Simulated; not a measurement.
Ir (Fd-3m, No. 227): the end point of a relaxation with the program, DFT, revPBE, plane waves (420 eV) with PAW, scalar-relativistic; the starting structure was generated, so it need not be a known form of this composition.

```
Ir
1.0
     5.59080    0.00000    0.00000
     0.00000    5.59080    0.00000
     0.00000    0.00000    5.59080
Ir
8
Direct
  0.75000 0.75000 0.75000
  0.00000 0.50000 0.00000
  0.75000 0.25000 0.25000
  0.00000 0.00000 0.50000
  0.25000 0.75000 0.25000
  0.50000 0.50000 0.50000
  0.25000 0.25000 0.75000
  0.50000 0.00000 0.00000
```

What will a map of the projected electrostatic potential along [210] show? Computed as the sum of neutral-atom potentials (tabulated electron scattering factors, B = 0.5 Å²) projected along the beam and smoothed by 0.25 Å; brighter is more positive. The display is stretched by a gamma of 0.7; percentages refer to the linear signal.

The columns repeat on a centred rectangular net of 1.25 × 2.80 Å (plane group c2mm). All columns are alike (Ir). The shortest distance between visible columns is 1.25 Å in projection. Along the beam the structure repeats every 12.50 Å (by the cell; the image doesn't show it).

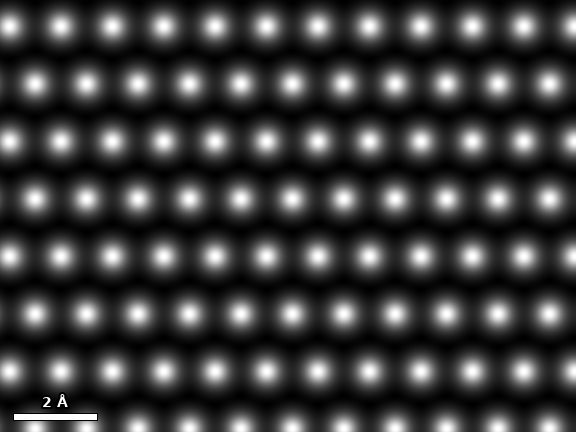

The simulated image.

Time and hardware: the revPBE relaxation behind this (2 atoms in its input) took 4.2 s on 2 threads of Intel Xeon Platinum 8488C (Sapphire Rapids). The host was shared, and the program was a development build.
